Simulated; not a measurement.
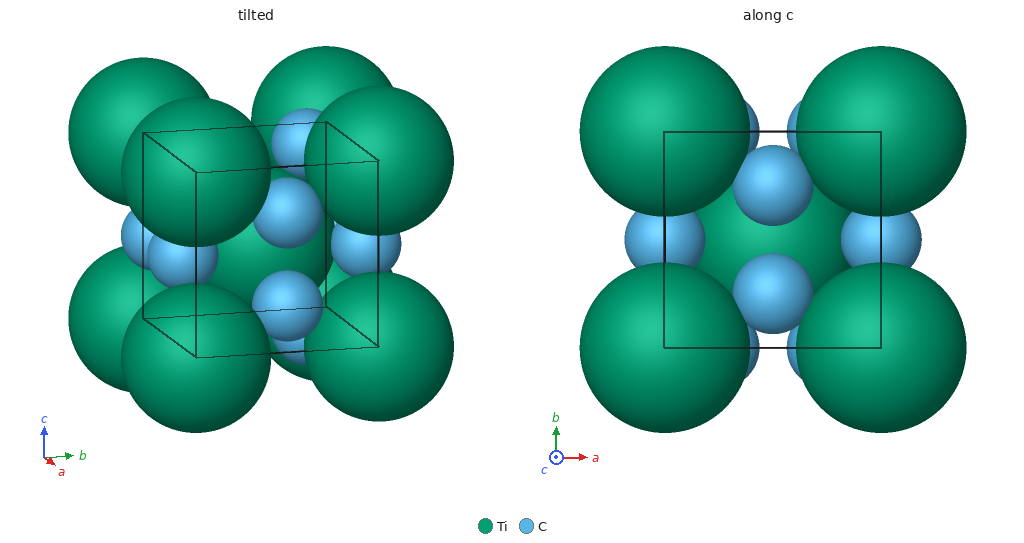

The figure gives a space-filling picture of the atoms, viewed slightly off an axis and along the c axis. Thin lines show the conventional unit cell, with boundary atoms drawn in all their periodic places. Cell: a = 4.06 Å, b = 4.06 Å, c = 4.06 Å, α = 90.00°, β = 90.00°, γ = 90.00°.

Origin of the cell: a structure type filled with these elements by a generator (whether the compound takes this form wasn't checked). Earlier steps of the study may have refined or changed the cell and positions. A calculation with the program used it as input.

In words:

The compound is TiC3. Space group: Pm-3n (No. 223). Lattice: primitive cubic. Its structure type: Cr₃Si (A15) type. With Z = 2, the cell contains 2 Ti, 6 C. Ti is coordinated by twelve C at about 2.3 Å. Each C has four Ti in a distorted tetrahedral arrangement at about 2.3 Å. Some metal-metal contacts may not be counted.

All computed values are from the program, DFT PBE, scalar-relativistic, plane waves, PAW. Settings: E_cut = 420 eV, 10×10×10 k-mesh, Gaussian smearing of 0.1 eV, no spin polarisation.

Is the electronic structure metallic or gapped?

No gap: in this calculation bands cross the Fermi level.

State the Bader charges by element.

Ti +1.69 e; C -0.56 e.

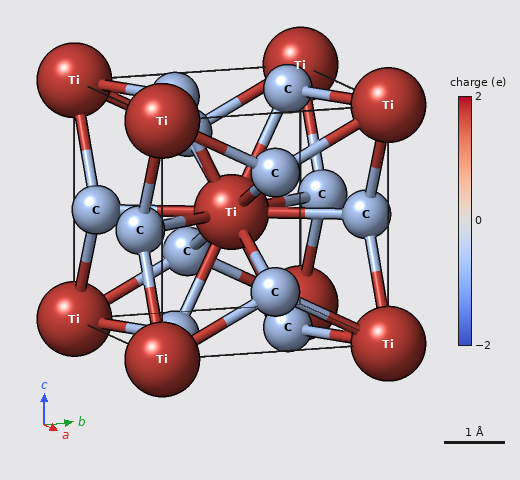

The atoms coloured by those charges. The run's cell of 8 atoms is drawn.

Is this an equilibrium geometry for the method given?

Yes. All forces vanish to within 0.01 eV/Å. The pressure is 0.0 GPa, close to zero.

Run time: the PBE single point behind this (8 atoms in its input) took 66 s of wall time on one thread of Intel Xeon at 2.7 GHz, with a peak memory of 0.47 GiB. The command was `dft run input.yaml --threads 1 --pin off --max-ram 2560MiB --backend cpu --events-out ev --progress --plain --runs-dir out`. The host was shared, and the program was a development build.
